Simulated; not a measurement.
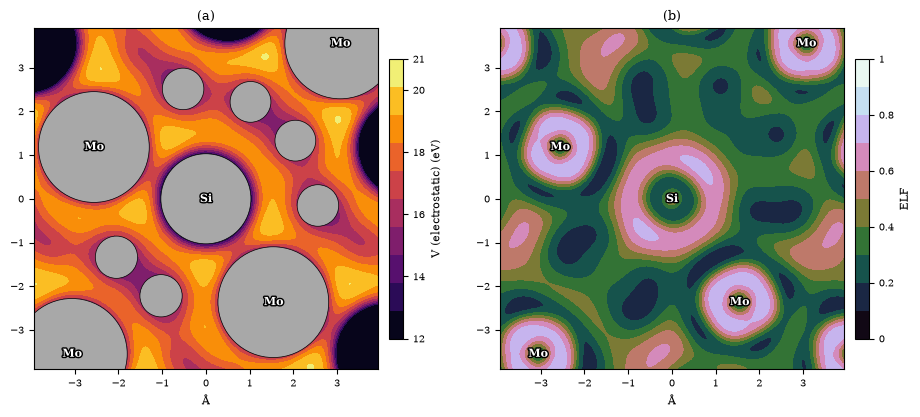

Figure. SiMo3. (a) electrostatic potential energy of an electron; (b) electron localisation function on the (111) plane of the conventional cell. Grey discs cover the atomic cores in the potential map.

Space group P6₃/mmc; a generated structure, not necessarily the stable one; computed without spin polarisation.

All numbers below come from DFT PBE, scalar-relativistic, plane waves, PAW.

In a PAW calculation such maps are meaningful between the atoms, not at the nuclei.

```
CELL_PARAMETERS angstrom
5.42158 0.00000 0.00000
-2.71079 4.69522 0.00000
0.00000 0.00000 4.70665
ATOMIC_POSITIONS crystal
Si 0.33333 0.66667 0.25000
Si 0.66667 0.33333 0.75000
Mo 0.66571 0.83286 0.75000
Mo 0.16714 0.33429 0.75000
Mo 0.16714 0.83286 0.75000
Mo 0.83286 0.66571 0.25000
Mo 0.33429 0.16714 0.25000
Mo 0.83286 0.16714 0.25000
```

> Interpret the plot.

- The section cuts through Si and Mo sites.
- Si–Mo (2.82 Å): the ELF peaks at about 0.65 in the valence shell of Si, 1.0 Å from its nucleus, and is about 0.30 at the midpoint.
- The features right at Mo lie inside the PAW spheres, where the map follows smoothed inner orbitals and isn't to be read closely.
- Outside the cores the potential energy rises away from the atoms and is highest about 1.6 Å from the nearest atoms; its zero is arbitrary.

> Does the calculation make it a metal, or give it a gap?

It has no gap at the Fermi level at this level of theory.

> Which way does charge flow, and how much by Bader's partition?

Electrons move from Mo towards Si. Bader charges: Si −0.55 and Mo +0.18 e.

Time and hardware: the PBE single point behind this (8 atoms in its input) took 1.9 min of wall time on one thread of Intel Xeon at 2.7 GHz, with a peak memory of 0.77 GiB. The command was `dft run input.yaml --threads 1 --pin off --max-ram 2560MiB --backend cpu --events-out ev --progress --plain --runs-dir out`. The host was shared with other jobs. The program was a development build.
